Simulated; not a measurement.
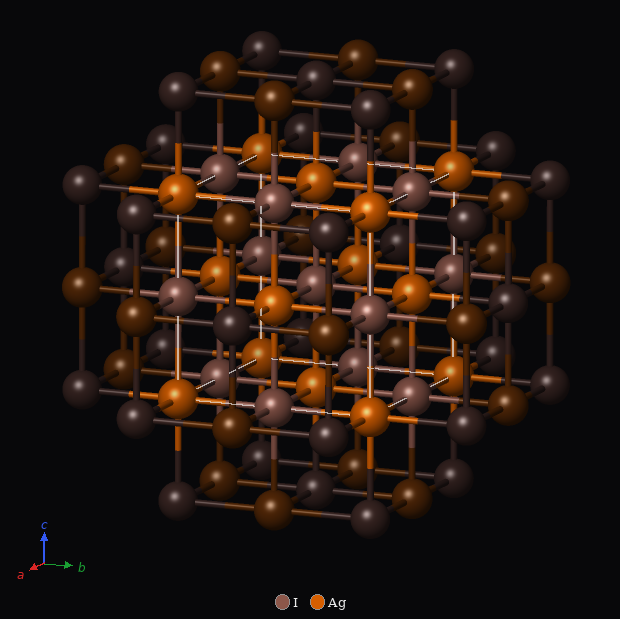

Ball-and-stick drawing of the structure, looking slightly off an axis. One drawn cell (a repeat of the simulation cell) is framed, with atoms on its boundary repeated. Atoms outside the box are added where they are bonded to one inside, in fainter colours.

AgI, a = 6.119 Å, b = 6.119 Å, c = 6.119 Å, α = 90.12°, β = 90.12°, γ = 90.12°. Strictly the space group is R-3m (No. 166, within 0.01 Å). It is a distorted form of a face-centred cubic structure, space group Fm-3m (No. 225) within 0.25 Å: rock salt (NaCl type). It derives from a structure type filled with these elements by a generator (whether the compound takes this form wasn't checked). The cell was then strained or its atoms displaced on purpose. It was run through an electronic-structure code as a DFT input.

This one geometry was computed with an electronic-structure code (DFT, plane waves, PAW) at three levels of theory: HSE06, r2SCAN and PBE. It was relaxed with r2SCAN and then strained.

### How does the band gap change with the level of theory?

PBE: a gap of 0.67 eV, indirect; r2SCAN: a gap of 1.18 eV, indirect; HSE06: a gap of 1.81 eV, indirect.

### Collect the results in a table.

| level | cutoff (eV) | k-mesh of the run's cell | gap (eV) | pressure (GPa) |
| --- | --- | --- | --- | --- |
| HSE06 | 420 | 6×6×6 | 1.81 | 0.6 |
| r2SCAN | 500 | 8×8×8 | 1.18 | 0.1 |
| PBE | 420 | 8×8×8 | 0.67 | 0.7 |

Gaps are taken on the k-mesh, the band path or extra points of each run.

Wall-clock times with 2 atoms in the input: PBE single point, 4.4 s; r2SCAN single point, 8 s; HSE06 single point, 2.5 min. They ran on 4 threads (processor not recorded). Launch command: `dft run input.yaml --threads 4 --pin off --max-ram 3686MiB --backend cpu --events-out ev --progress --plain --runs-dir out`. Each time covers all that its run computed. The program was a development build.
